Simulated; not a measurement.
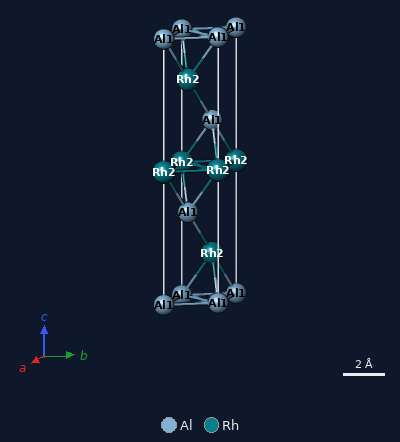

Fig. 1: The structure (ball-and-stick view of the cell 3 times as large as that of the calculation, set on its symmetry axes, seen slightly off an axis; atoms are numbered from 1 in the order of the input). An atom can appear more than once, as a periodic image.

# AlRh: a changed input and its effect

System: AlRh (R-3m, 2 atoms in the cell).
Method of the first run: DFT PBE, scalar-relativistic, plane waves, PAW, no spin polarisation.

The structure was made by a generator, so it may or may not be a known phase. Text and figures count atoms from 1; the logs count them from 0 in places.

The input, the first run:
```yaml
crystal:
  lattice:
    - [1.37483561, 0.79376171, 4.49019428]
    - [-1.37483561, 0.79376171, 4.49019428]
    - [0.0, -1.58752341, 4.49019428]
  atoms:
    - { symbol: Al, position: [0.0, 0.0, 0.0] }
    - { symbol: Rh, position: [0.5, 0.5, 0.5] }
basis:
  ecutwfc: 420
kpoints:
  mp_grid: { grid: [6, 6, 6] }
hamiltonian:
  xc: pbe
scf:
  occupations: { method: gaussian, width: 0.1 }
  lower_state_search: "off"
output:
  forces: true
  stress: true
  eigenvalues: true
```

Command:
```bash
dft run input.yaml --threads 1 --pin off --max-ram 2560MiB --backend cpu --events-out ev --progress --plain --runs-dir out
```

Hardware: 1 thread of Arm Neoverse N1, 54 GiB of memory available, shared host.

Output, shortened to warnings, some set-up lines, iterations and results (the first run):
```
Basis set: ecut = 420 eV, 555 PW (Γ), FFT grids on a1−a3, a2−a3, a3, exchange–correlation on 40×40×64 points (8 copies of the dense FFT grid, shifted against one another)
Symmetry: 12 space group operations
k-points: 32 of 216
Initial density: superposition of atomic densities (neutral atoms: chi_scale 0, normalization atom), corrected by the library's trained network
[...]
SCF iter   1: F=—  HF=-6941.409021 eV  |F-HF|=—  |Δ(HF+E_count)|=         —  Δρ=4.96e-3  dr2=1.07e-2  ethr=1.77e-3  ⟨swp⟩=4.6  Hψ=2168  notcnv=0
SCF iter   2: F=—  HF=-6941.409174 eV  |F-HF|=—  |Δ(HF+E_count)|=   1.52e-4  Δρ=3.39e-3  dr2=7.39e-3  ethr=5.34e-5  ⟨swp⟩=1.0  Hψ=704  notcnv=0
SCF iter   3: F=—  HF=-6941.408401 eV  |F-HF|=—  |Δ(HF+E_count)|=   7.73e-4  Δρ=1.22e-3  dr2=3.49e-4  ethr=3.70e-5  ⟨swp⟩=1.0  Hψ=445  notcnv=0
SCF iter   4: F=—  HF=-6941.408371 eV  |F-HF|=—  |Δ(HF+E_count)|=   3.02e-5  Δρ=2.24e-4  dr2=1.28e-5  ethr=1.75e-6  ⟨swp⟩=2.0  Hψ=608  notcnv=0
SCF iter   5: F=—  HF=-6941.408415 eV  |F-HF|=—  |Δ(HF+E_count)|=   4.48e-5  Δρ=5.70e-5  dr2=1.44e-6  ethr=6.40e-8  ⟨swp⟩=2.5  Hψ=706  notcnv=0
SCF iter   6: F=-6941.408415 eV  HF=-6941.408415 eV  |F-HF|=3.47e-9  |Δ(HF+E_count)|=   1.12e-8  Δρ=1.07e-5  dr2=1.55e-8  ethr=5.00e-10  ⟨swp⟩=3.3  Hψ=1738  notcnv=0
SCF 1 converged in 6 iterations: F = -6941.408415 eV  dr2 = 1.55e-8
SCF converged after 6 iterations
Free energy (F): -6941.408415 eV
Harris-Foulkes:  -6941.408415 eV  (|F-HF|=3.47e-9)
Internal energy: -6941.391469 eV  (E = F + TS)
E sigma→0 (E₀):  -6941.399942 eV
Entropy (-TS):   -0.016947 eV (-8.473 meV/atom)
Fermi energy:    14.525571 eV
--- Per-component energies (eV) ---
  E_band       = -178.255240
  E_kinetic    = 597.429768
  E_local      = -2587.325428  (includes V_loc(G=0)·N_el)
  E_nonlocal   = 365.048307
  E_hartree    = 1015.108852
  E_xc         = -262.048376
  E_vxc        = -308.063295  (∫ρ·V_xc dr)
  E_paw        = -4054.729907  (= ΣΔE_a)
  E_vpaw       = -275.566111  (= ΣTr[D̂ρ^β])
  E_aug_tail   = 0.000874  (compensation charges beyond the density's cutoff)
  E_ewald      = -2014.875558
  E_smearing   = -0.016947  (= −TS)
  E_closure    = -0.000000  (closes the sum)
  Σ components = -6941.408415   (vs F -6941.408415, Δ=0.00e0)
--- Forces (eV/Å), atoms counted from 1 ---
  atom   1  Al    -0.00000000    -0.00000000     0.00000000
  atom   2  Rh     0.00000000     0.00000000     0.00000000
  max |Σ_I F_I| component: 1.03e-31 eV/Å
--- Stress (GPa, compression-positive) ---
        6.252528       0.000000       0.000000
       -0.000000       6.252528      -0.000000
       -0.000000      -0.000000     -27.527885
  P = ⅓ Tr σ = -5.0076 GPa (-50.076 kbar)
```

For the second run the input was changed thus:
```diff
-    - [1.37483561, 0.79376171, 4.49019428]
-    - [-1.37483561, 0.79376171, 4.49019428]
-    - [0.0, -1.58752341, 4.49019428]
+    - [1.4423525443, 0.8327426297, 3.9521339517]
+    - [-1.4423525443, 0.8327426297, 3.9521339517]
+    - [0.0, -1.6654852594, 3.9521339517]
-    - { symbol: Rh, position: [0.5, 0.5, 0.5] }
+    - { symbol: Rh, position: [0.5, 0.5, 0.5], spin: 1.0 }
+  populations: true
+magnetization:
+  spin_polarized: true
```

What does this change do to the results?

With the same functional and potentials, the second run lies 217.1 meV per atom lower. The pressure goes from −5.01 to −0.02 GPa. The volume per atom goes from 14.70 to 14.24 Å³. With spin allowed, the absolute moment of the cell comes to 0.00 μB. The SCF takes 15 iterations against 6. The plane waves at Γ go from 555 to 553. The two runs start from different initial densities, which also moves the count.

Output, shortened to warnings, some set-up lines, iterations and results (the second run):
```
WARN: the starting moments were not kept: the SCF closed with an absolute magnetisation of 1.4e-6 μB, where they sum to 1 μB in size (1 site). That is at most 0.1 of that sum. Measured as dr2_m measures the in/out step, that magnetisation stands 3.5e-13 eV from none, at or under the dr2_threshold of 1.0e-7 eV: it is no larger than a step whose dr2_m would equal this threshold. The system may hold …
Basis set: ecut = 420 eV, 553 PW (Γ), FFT grids on a1−a3, a2−a3, a3, exchange–correlation on 40×40×60 points (8 copies of the dense FFT grid, shifted against one another)
Symmetry: 12 space group operations
k-points: 32 of 216
Initial density: superposition of atomic densities (chi_scale 0.1, normalization cell)
[...]
SCF iter   1: F=—  HF=-6942.258362 eV  |F-HF|=—  |Δ(HF+E_count)|=         —  Δρ=7.88e-2 (↑7.88e-2 ↓3.38e-2)  dr2=2.98e0  dr2_m=3.26e-1  M=0.296 μB ∫|m|=0.353 μB  β_m=0.30  …
SCF iter   2: F=—  HF=-6941.854119 eV  |F-HF|=—  |Δ(HF+E_count)|=   4.04e-1  Δρ=4.55e-2 (↑4.55e-2 ↓2.55e-2)  dr2=3.60e-1  dr2_m=2.57e-1  M=0.136 μB ∫|m|=0.196 μB  β_m=0.30  …
SCF iter   3: F=—  HF=-6941.808941 eV  |F-HF|=—  |Δ(HF+E_count)|=   4.52e-2  Δρ=2.88e-2 (↑2.88e-2 ↓2.28e-2)  dr2=7.21e-2  dr2_m=1.52e-1  M=0.092 μB ∫|m|=0.156 μB  β_m=0.30  …
SCF iter   4: F=—  HF=-6941.813282 eV  |F-HF|=—  |Δ(HF+E_count)|=   4.34e-3  Δρ=1.98e-2 (↑1.71e-2 ↓1.98e-2)  dr2=6.84e-3  dr2_m=8.63e-2  M=0.074 μB ∫|m|=0.125 μB  β_m=0.30  …
SCF iter   5: F=—  HF=-6941.825763 eV  |F-HF|=—  |Δ(HF+E_count)|=   1.25e-2  Δρ=1.41e-2 (↑1.36e-2 ↓1.41e-2)  dr2=1.98e-4  dr2_m=5.00e-2  M=0.059 μB ∫|m|=0.100 μB  β_m=0.30  …
[... 6 lines ...]
SCF iter  12: F=—  HF=-6941.842672 eV  |F-HF|=—  |Δ(HF+E_count)|=   4.17e-6  Δρ=2.77e-5 (↑2.55e-5 ↓2.77e-5)  dr2=9.66e-8  dr2_m=1.59e-7  M=0.000 μB ∫|m|=0.000 μB  β_m=0.73  …
SCF iter  13: F=-6941.842672 eV  HF=-6941.842672 eV  |F-HF|=3.17e-9  |Δ(HF+E_count)|=   2.94e-7  Δρ=3.08e-6 (↑2.58e-6 ↓3.08e-6)  dr2=1.36e-9  dr2_m=1.83e-9  M=0.000 μB …
SCF iter  14: F=-6941.842672 eV  HF=-6941.842672 eV  |F-HF|=4.71e-10  |Δ(HF+E_count)|=   4.47e-9  Δρ=9.58e-7 (↑8.68e-7 ↓9.58e-7)  dr2=3.97e-11  dr2_m=2.10e-10  M=0.000 μB …
SCF iter  15: F=-6941.842672 eV  HF=-6941.842672 eV  |F-HF|=3.64e-12  |Δ(HF+E_count)|=  6.72e-10  Δρ=9.73e-8 (↑9.73e-8 ↓9.34e-8)  dr2=3.62e-13  dr2_m=2.25e-12  M=0.000 μB …
SCF 1 converged in 15 iterations: F = -6941.842672 eV  dr2 = 3.62e-13
SCF converged after 15 iterations
Magnetization: 0.0000 μB (10.0000 up, 10.0000 down)
Absolute magnetization: 0.0000 μB (∫|ρ↑−ρ↓|, with the PAW one-centre terms)
Spin contamination: 0.0000 ħ² per cell (⟨S²⟩ above its minimum at these occupations)
Per-site moments (μB) at R_I (Å): [(4.329862430926347e-8, 1.066029763769781), (-1.809092468053342e-7, 1.066029763769781)]
Free energy (F): -6941.842672 eV
Harris-Foulkes:  -6941.842672 eV  (|F-HF|=3.64e-12)
Internal energy: -6941.839570 eV  (E = F + TS)
E sigma→0 (E₀):  -6941.841121 eV
Entropy (-TS):   -0.003103 eV (-1.551 meV/atom)
Fermi energy:    15.056752 eV
--- Per-component energies (eV) ---
  E_band       = -169.749012
  E_kinetic    = 599.956988
  E_local      = -2382.541310  (includes V_loc(G=0)·N_el)
  E_nonlocal   = 365.525433
  E_hartree    = 916.364296
  E_xc         = -262.955794
  E_vxc        = -309.255789  (∫ρ·V_xc dr)
  E_paw        = -4055.132038  (= ΣΔE_a)
  E_vpaw       = -276.163833  (= ΣTr[D̂ρ^β])
  E_aug_tail   = 0.000877  (compensation charges beyond the density's cutoff)
  E_ewald      = -2123.058021
  E_smearing   = -0.003103  (= −TS)
  E_closure    = -0.000000  (closes the sum)
  Σ components = -6941.842672   (vs F -6941.842672, Δ=0.00e0)
--- Forces (eV/Å), atoms counted from 1 ---
  atom   1  Al    -0.00000000     0.00000000     0.00000000
  atom   2  Rh    -0.00000000     0.00000000     0.00000000
  max |Σ_I F_I| component: 6.93e-29 eV/Å
--- Stress (GPa, compression-positive) ---
       -0.092568      -0.000000       0.000000
       -0.000000      -0.092568      -0.000000
        0.000000      -0.000000       0.120783
  P = ⅓ Tr σ = -0.0215 GPa (-0.215 kbar)
--- Löwdin populations: 2 sites ---
  site symbol       q [e]    m [muB]
     0     Al      2.9872     0.0000
     1     Rh     16.9016    -0.0000
  spilling = 0.005559 (of n_electrons = 20.000000)
```

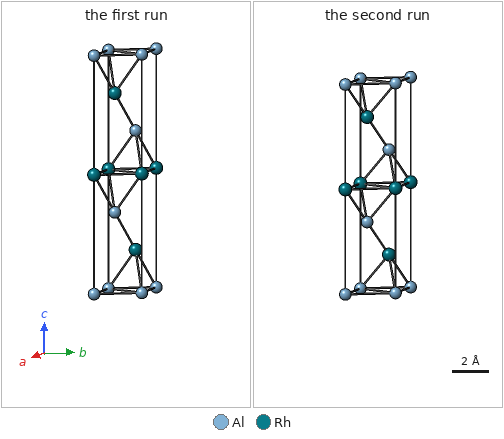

Fig. 2: The two input geometries at one scale (ball-and-stick view of the cell 3 times as large as that of the calculation, set on its symmetry axes, seen slightly off an axis). No atom moves by more than 0.005 Å relative to the cell. The volume changes by −3.1 %, with a = b 2.750 → 2.885 Å (+4.9 %), c 13.471 → 11.856 Å (−12.0 %). Among the contacts that change: Al–Rh 2.750 → 2.584 Å, Rh–Rh 2.750 → 2.885 Å, Al–Al 2.750 → 2.885 Å.

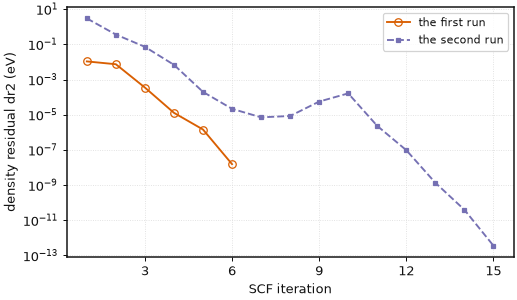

Fig. 3: Convergence of the two runs: density residual dr2 against the SCF iteration. The first run takes 6 iterations in all, and the second run takes 15.

The two runs side by side:

```csv
quantity,the first run,the second run
outcome,converged,converged
free energy per atom (eV),−3470.7042,−3470.9213
"energy per atom, smearing taken to zero (eV)",−3470.7000,−3470.9206
gap on the mesh (eV),0.00,0.00
pressure (GPa),−5.01,−0.02
volume per atom (Å³),14.70,14.24
largest force (eV/Å),0.000,0.000
SCF iterations,6,15
irreducible k-points,32,32
plane waves at Γ,555,553
net moment of the cell (μB),–,0.00
absolute moment of the cell (μB),–,0.00
wall time (shared host),1.7 s,6.1 s
```

For the second run: Warnings: some starting moments were not kept.
